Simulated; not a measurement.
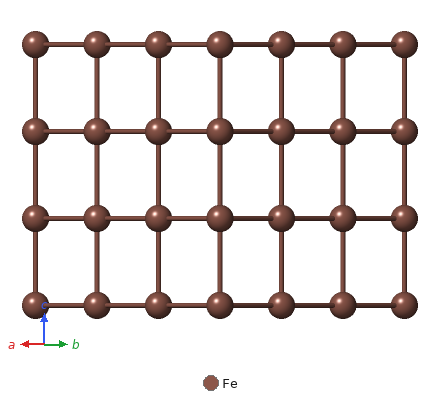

Fe (Pm-3m, No. 221): the end point of a relaxation with the program, DFT, PBE, plane waves (420 eV) with PAW, scalar-relativistic; the starting structure was generated, so it need not be a known form of this composition.

```cif
data_structure
_symmetry_space_group_name_H-M 'Pm-3m'
_symmetry_Int_Tables_number 221
_cell_length_a 2.3726
_cell_length_b 2.3726
_cell_length_c 2.3726
_cell_angle_alpha 90.000
_cell_angle_beta 90.000
_cell_angle_gamma 90.000
_cell_volume 13.36
loop_
_atom_site_label
_atom_site_type_symbol
_atom_site_symmetry_multiplicity
_atom_site_Wyckoff_symbol
_atom_site_fract_x
_atom_site_fract_y
_atom_site_fract_z
_atom_site_occupancy
Fe1 Fe 1 a 0.00000 0.00000 0.00000 1
```

Question: What will a Z-contrast image along [110] show? Simulated incoherent Z contrast: every atom adds Z^1.8 spread by a probe of 0.93 Å full width; channelling and multiple scattering are left out. The probe carries 25 % of its weight in a tail 2.5 times as wide. The display is stretched by a gamma of 0.8; percentages refer to the linear signal. Shot noise was added.

Answer: The columns repeat on a rectangular net of 1.68 × 2.37 Å (plane group p2mm). All columns are alike (Fe). The shortest distance between visible columns is 1.68 Å in projection. Along the beam the structure repeats every 3.36 Å (by the cell; the image doesn't show it).

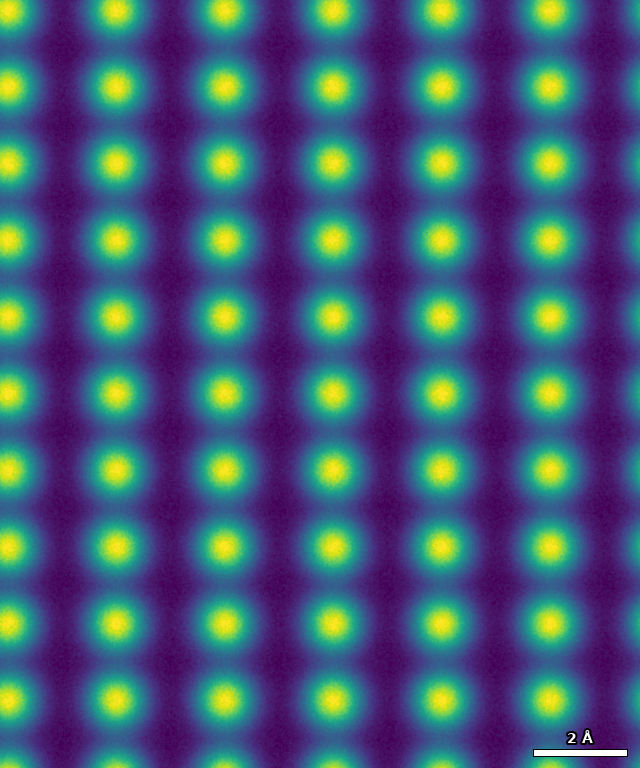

The simulated image.

Cost: the PBE relaxation behind this (2 atoms in its input) took 36 s of wall time on one thread of Intel Xeon Platinum 8259CL (Skylake/Cascade Lake). Command: `dft run input.yaml --threads 1 --pin off --max-ram 3584MiB --backend cpu --events-out ev --progress --plain --runs-dir out`. The host was shared, and the program was a development build.
